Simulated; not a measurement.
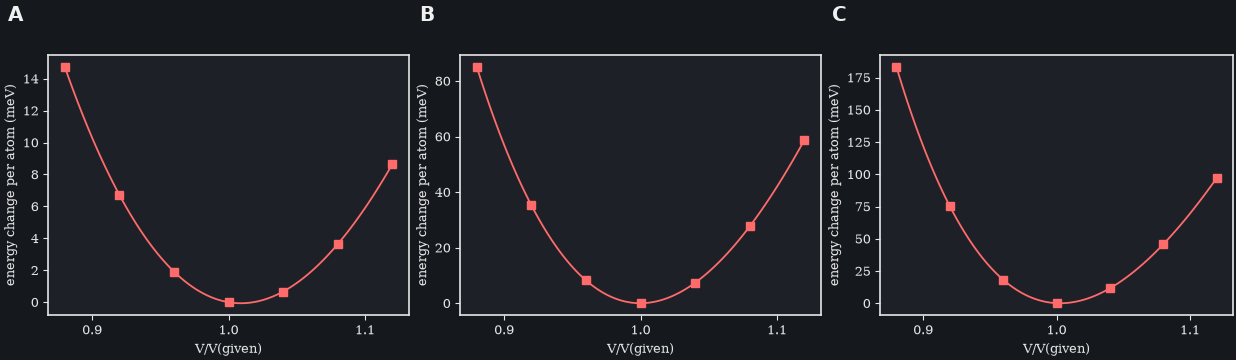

Each panel shows the energy change per atom against V/V(given) for one of these solids: Au, Im-3m (No. 229), 17.0 Å³/atom; B, P6/mmm (No. 191), 6.6 Å³/atom; Yb, Fd-3m (No. 227), 72.4 Å³/atom.

Calculation: plane-wave DFT, scalar-relativistic PAW made under PBE with cores redone for the functional, no dispersion; the given relaxed cell is scaled uniformly, energy at zero smearing counts from the unscaled cell, pressure at the given Fermi-Dirac smearing is positive in compression. Level: PBEsol, no spin polarisation.

Match the panels to the solids.

Answer. A is Yb (energy change per atom from 0.00 meV to 14.73 meV, V0 73.1 Å³/atom, B0 3.51 GPa); B is B (energy change per atom from 0.00 meV to 85.02 meV, V0 6.589 Å³/atom, B0 236 GPa); C is Au (energy change per atom from 0 meV to 183 meV, V0 17.08 Å³/atom, B0 171 GPa).

Time and hardware: 21 timed runs behind this (PBEsol equation of state) needed 0.53 to 6.7 s of wall time each (median 0.82 s), on 2 threads of various Arm Neoverse and Intel Xeon processors. The hosts were shared, so the times are rough. The program was a development build.
